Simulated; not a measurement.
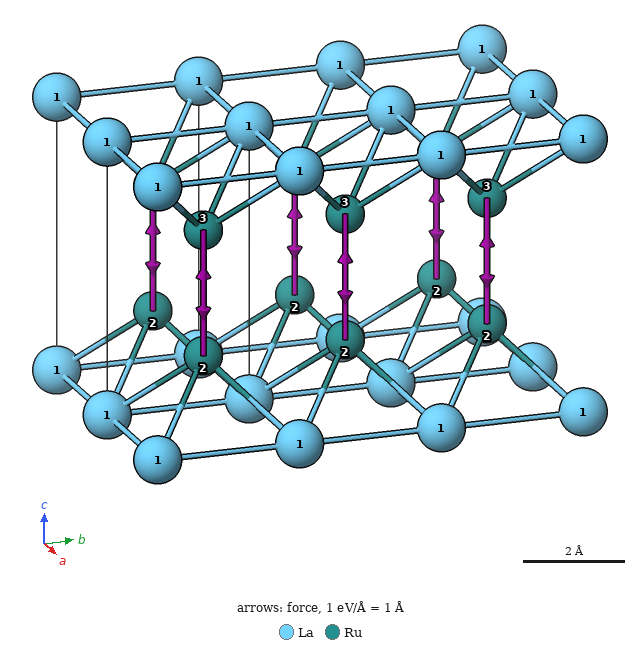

Starting geometry of crystalline LaRu₂ (a generated structure, set up in P4/mmm) (coarse preliminary run) with the computed forces as purple arrows. Style: ball-and-stick. Shown: the cell of the calculation, repeated 2 × 3 × 1 with one cell outlined, from a free direction.

These are results of DFT PBE, scalar-relativistic, plane waves, PAW, not measurements.

Input file:
```yaml
crystal:
  lattice:
    - [2.99069202, 0.0, 0.0]
    - [0.0, 2.99069202, 0.0]
    - [0.0, 0.0, 5.71395973]
  atoms:
    - { symbol: La, position: [0.0, 0.0, 0.0] }
    - { symbol: Ru, position: [0.5, 0.5, 0.27000001] }
    - { symbol: Ru, position: [0.5, 0.5, 0.72999999] }
basis:
  ecutwfc: 420
kpoints:
  mp_grid: { grid: [6, 6, 4] }
hamiltonian:
  xc: pbe
scf:
  occupations: { method: gaussian, width: 0.1 }
  lower_state_search: "off"
output:
  forces: true
  stress: true
  eigenvalues: true
relax:
  adjacent_minimum: "off"
  f_tol: 0.04
  max_steps: 70
  cell: { stress_tol: 0.4 }
```

Command:
```bash
dft run input.yaml --threads 1 --pin off --max-ram 2560MiB --backend cpu --events-out ev --progress --plain --runs-dir out
```

### Is this structure relaxed? If not, where do the atoms go?

It isn't relaxed: the largest force vector, on Ru atoms, is 1.91 eV/Å. Measured relative to the changing cell, the final displacements run against the starting forces (cosine between the two patterns −1.00). The largest moves relative to the cell, 0.091 Å, are those of Ru2 and Ru3. Ru3 goes along +c. La stays in place. Cell: a = b 2.991 → 4.014 Å (+34.2 %), c 5.714 → 4.667 Å (−18.3 %). Volume +47.1 %. Near-neighbour distances that change, for instance: La1–La1 2.991 → 4.014 Å, Ru2–Ru3 3.086 → 2.338 Å, La1–Ru2 2.618 → 3.069 Å, Ru2–Ru3 (another image) 2.628 → 2.329 Å. New near contacts form: Ru2–Ru3 (3.09 → 2.34 Å). Among the angles between lasting bonds that change: La1–Ru3–La1 107.8° → 135.2°, La1–Ru3–Ru2 126.1° → 112.4°, La1–Ru3–La1 69.7° → 81.7°. The space group stays P4/mmm (No. 123). The energy falls by 779 meV per atom in 13 accepted moves (16 points after the start). The largest force component goes from 1.9 to 0.0094 eV/Å. Pressure: 32.10 GPa at the start and 0.17 GPa at the end. At 3 points the geometry stayed and the basis and grid were re-selected for the new cell (energy shift of 52.1 meV per atom at most each time). The run took 45 s on 1 thread of Arm Neoverse V2 (shared host), peak memory 0.37 GiB.
